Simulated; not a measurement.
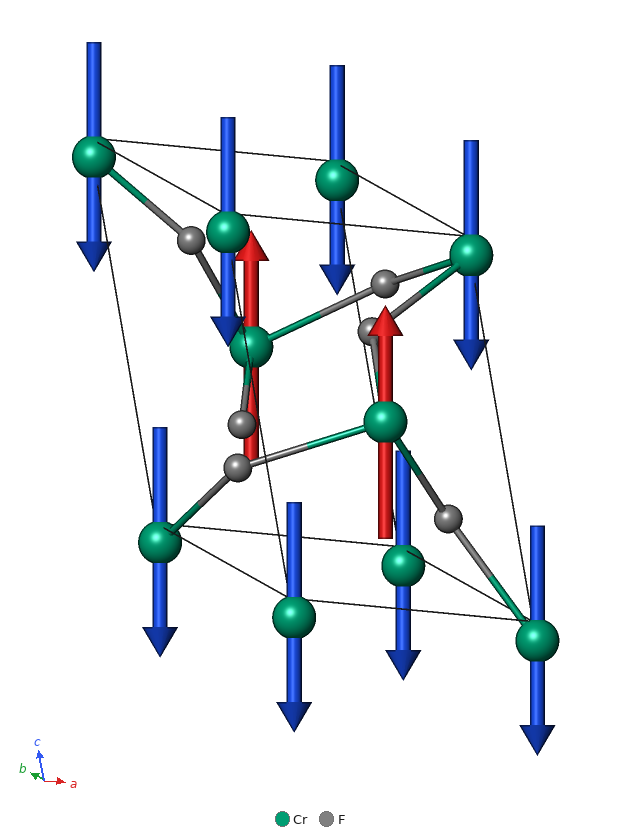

This ball-and-stick model is shown slightly off an axis. Lines trace the edges of the cell (the run's own, in a reduced setting). Arrows are the site magnetic moments above 0.25 μB (those induced on non-metal atoms are left out); longer means larger, and red and blue are up and down (without spin-orbit coupling the axis itself is arbitrary).

This is one of several states within 2 meV/atom of each other for CrF$_{3}$. The numbers come from DFT, PAW plane waves, r2SCAN, using plane waves up to 500 eV, k-points about 0.36 Å⁻¹ apart, Fermi-Dirac smearing of 0.1 eV, collinear spins.

Q: How are the moments ordered?

A: Antiferromagnetic (within this cell). Site moments: 1 Cr +2.1 μB and 1 Cr −2.0 μB. The net spin moment of the whole cell is 0.0 μB.

The picture shows a known structure type with the cell strained and the atoms shaken on purpose; the geometry isn't optimised. It went into a calculation with the program.

At this level of theory the cell isn't at rest (compressed, at 22 GPa and force components up to 6.1 eV/Å), so its distances can differ from those at equilibrium, the more so the softer the solid, and its magnetic state may change on relaxation.

Cost: the run behind this (8 atoms in its input) took 3.2 min of wall time on one thread (processor not recorded). The program was a development build.
